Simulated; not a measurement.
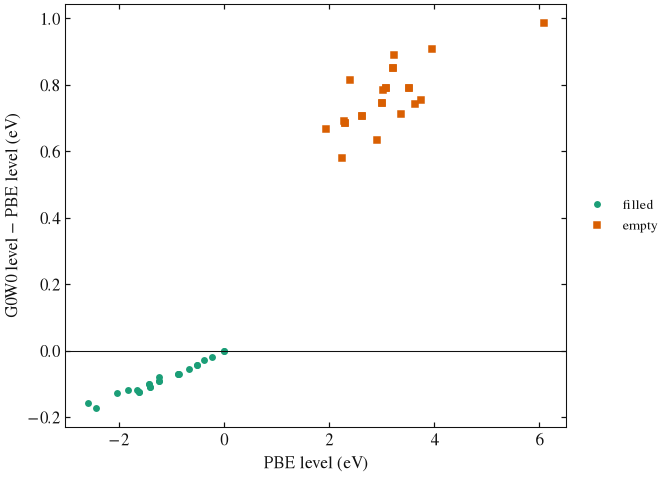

Change of each level from PBE to G0W0 against its PBE energy, both sets counted from their own valence top.

System: wurtzite AlP, space group P6_3mc, 4 atoms in the cell, relaxed with r2SCAN; a = 3.867 Å, c = 6.352 Å (hexagonal axes). Starting point: PBE, built-in PAW set, no spin polarisation, no spin-orbit coupling, 6×6×2 k mesh, 420 eV cutoff, fixed occupations. Many-body step: G0W0 with empty bands 133, screening cutoff 80 eV and frequency treatment contour deformation.

**By how much does the gap open?**

Over the k points that were corrected, the smallest gap goes from 1.95 eV in PBE (Γ to M) to 2.62 eV in G0W0 (Γ to M), a change of +0.67 eV (+34 %).

**Is the correction a rigid shift of the empty levels?**

Counted from the valence top, the lowest empty level moves by +0.81 eV at Γ, +0.67 eV at M and +0.85 eV at A; over the 12 points that were corrected the shifts run from +0.58 to +0.85 eV: a spread of 0.27 eV on a mean of 0.73 eV, so one scissor shift doesn't describe this level. Only two empty levels a point were corrected, so a higher one could drop under them. The top filled level also moves against the valence top, by −0.17 eV at K.

**Is the valence band stretched or squeezed?**

Down to 2.6 eV under the top, the filled levels drop by about 0.06 eV more for each eV of depth, so the valence band is stretched by about 6 %.

| k point | PBE direct gap (eV) | G0W0 direct gap (eV) |
| --- | --- | --- |
| Γ | 2.41 | 3.22 |
| M | 2.80 | 3.54 |
| A | 3.73 | 4.62 |

The k mesh is coarse (spacing up to 0.49 Å⁻¹), so the values aren't converged. The usual form of AlP is zincblende. Bands, cutoffs and mesh are finite, so these values aren't at the basis limit.

Timing: the run behind this (4 atoms in its input) took 21 s (wall time) on 2 threads of Intel Xeon Platinum 8488C (Sapphire Rapids), with a peak memory of 0.5 GiB. Launch command: `dft run input.yaml --threads 2 --pin off --max-ram 3686MiB --backend cpu --events-out ev --progress --plain --runs-dir out`. The host was shared, so the time is rough. The program was a development build.
